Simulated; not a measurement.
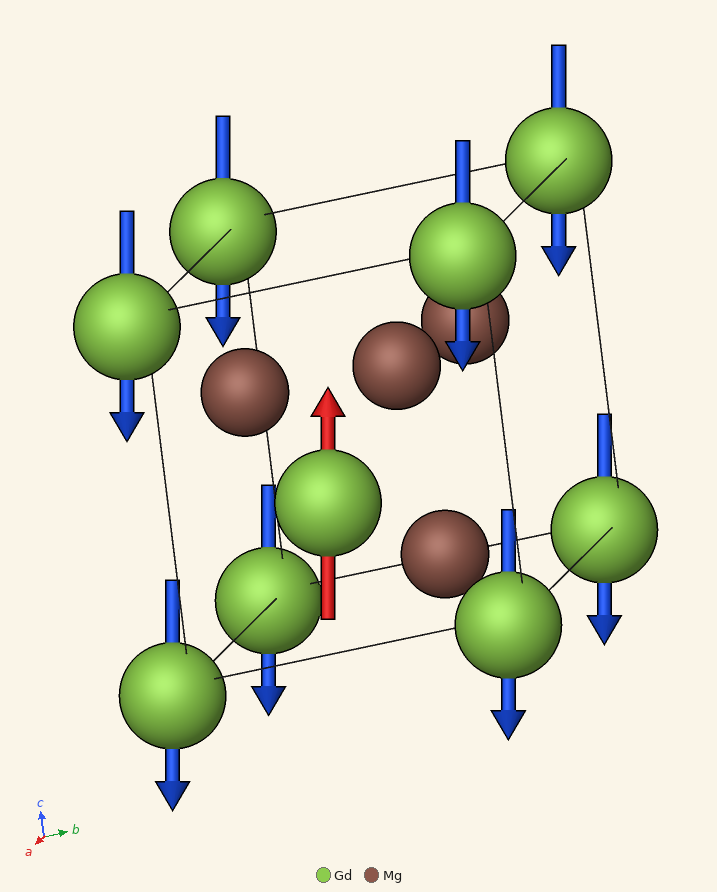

The image is a spheres-only drawing of a crystal, viewed slightly off an axis. Atoms at the boundary of the cell (the run's own, in a reduced setting) (the box) are drawn once for each face, edge or corner they touch. Arrows are the site magnetic moments above 0.25 μB; longer means larger, and red and blue are up and down (without spin-orbit coupling the axis itself is arbitrary).

This is a metastable state, 2 meV/atom above the lowest found for GdMg$_{2}$. The numbers come from DFT, PAW plane waves, PBE, using cutoff 420 eV, k-points about 0.32 Å⁻¹ apart, cold smearing of 0.041 eV, collinear spins.

Question: Which kind of magnetic order is this?

Answer: Antiferromagnetic (within this cell). Site moments: 1 Gd +7.1 μB and 1 Gd −7.0 μB. The net spin moment of the whole cell is 0.2 μB.

The model is a known structure type with the cell strained and the atoms shaken on purpose; its atoms and cell weren't optimised. It was run through an electronic-structure code as a DFT input.

At this level of theory the cell isn't at rest (force components up to 1.0 eV/Å), so its distances can differ from those at equilibrium, the more so the softer the solid, and its magnetic state may change on relaxation.

Timing: the run behind this (6 atoms in its input) took 2.2 min (wall time) on one thread (processor not recorded). The program was a development build.
